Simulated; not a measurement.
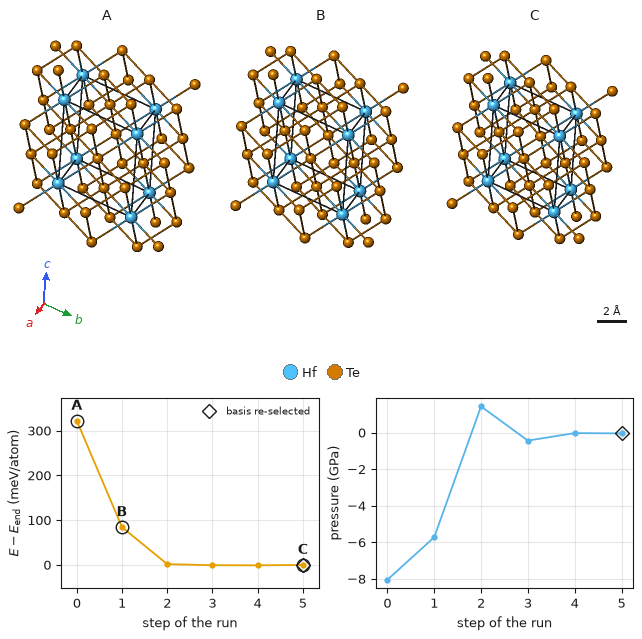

Frames of a relaxation of a crystal of HfTe₃ (a generated structure, set up in Im-3m) (coarse preliminary run), marked on the history of the run. A ball-and-stick model of the cell of the calculation, seen slightly off an axis.

Level of theory: DFT PBE, scalar-relativistic, plane waves, PAW. (plane-wave cutoff 420 eV; k-point mesh 4 × 4 × 4; occupations gaussian; smearing width 0.1 eV; no spin polarisation; cell and atoms relaxed; force threshold 0.04 eV/Å; at most 70 steps)

Describe the path.

Over 4 accepted moves (5 points after the start) the energy falls by 322 meV per atom. All forces vanish by symmetry, so only the cell relaxes. The pressure goes from −8.05 to −0.04 GPa. The SCF was repeated once at an unchanged geometry on a basis and grid sized afresh for the cell, which shifted the energy by 0.9 meV per atom at most. The atoms keep their places relative to the cell (all moves are under 0.005 Å). The drawn cell changes as follows: a = b = c 5.830 → 5.302 Å (−9.1 %); the volume changes by −24.8 %. Among the contacts that change: Hf–Te 3.366 → 3.061 Å, Te–Te 3.366 → 3.061 Å. The space group stays Im-3m (No. 229). The run took 19 s on 1 thread of Arm Neoverse V2, with other jobs on the host, peak memory 0.42 GiB. From step 0 to 1: volume −13.9 %, energy −238 meV per atom. From step 1 to 5: volume −12.6 %, energy −84.3 meV per atom.
